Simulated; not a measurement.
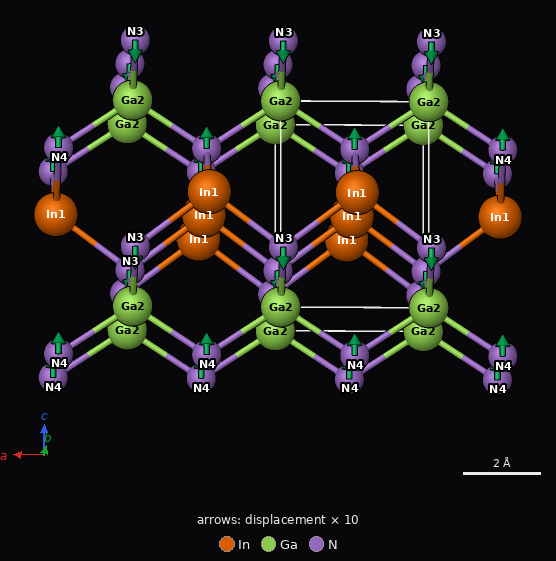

This is a relaxation of solid InGaN2 (a generated structure, set up in P-4m2) (coarse preliminary run). The starting structure is drawn; green arrows show the displacements (the part carried along by the change of the cell is left out), 10 times their true length.

A ball-and-stick model of the cell of the calculation, repeated 2 × 1 × 1 with one cell outlined, seen from a free direction.

Level of theory: DFT PBE, scalar-relativistic, plane waves, PAW. Set-up: plane-wave cutoff 420 eV; k-point mesh 4 × 4 × 4; occupations gaussian; smearing width 0.1 eV; no spin polarisation; cell and atoms relaxed; force threshold 0.04 eV/Å; at most 70 steps.

Question: Atoms of which element are displaced furthest, and by how much?

Answer: Nitrogen: up to 0.063 Å, against 0.000 Å for indium.

Question: What happened in the run?

Answer: The energy falls by 2.731 eV per cell of the calculation in 6 accepted moves (8 points after the start). Largest force component: 0.12 eV/Å at the start, under 0.0001 eV/Å at the end. Pressure: −21.77 GPa at the start and 0.00 GPa at the end. The SCF was repeated twice at an unchanged geometry on a basis and grid sized afresh for the cell, which shifted the energy by 14.7 meV per cell of the calculation at most. The largest moves relative to the cell, 0.063 Å, are those of N3 and N4. N3 goes along −c. In and Ga stay in place. The drawn cell changes as follows: a = b 3.879 → 3.383 Å (−12.8 %), c 5.465 → 4.819 Å (−11.8 %); the volume changes by −32.9 %. Some distances before and after: Ga2–N3 2.321 → 1.997 Å, In1–N3 2.426 → 2.163 Å. Bond angles that change, for instance: N3–In1–N3 106.2° → 102.9°, In1–N3–In1 106.2° → 102.9°, Ga2–N3–Ga2 113.3° → 115.8°. The space group stays P-4m2 (No. 115).

The PBE cell relaxation behind this (4 atoms in its input) took 70 s of wall time on one thread of Intel Xeon at 2.5 GHz (Skylake/Cascade Lake), with a peak memory of 0.41 GiB. The command was `dft run input.yaml --threads 1 --pin off --max-ram 2560MiB --backend cpu --events-out ev --progress --plain --runs-dir out`. The host was shared, and the program was a development build.
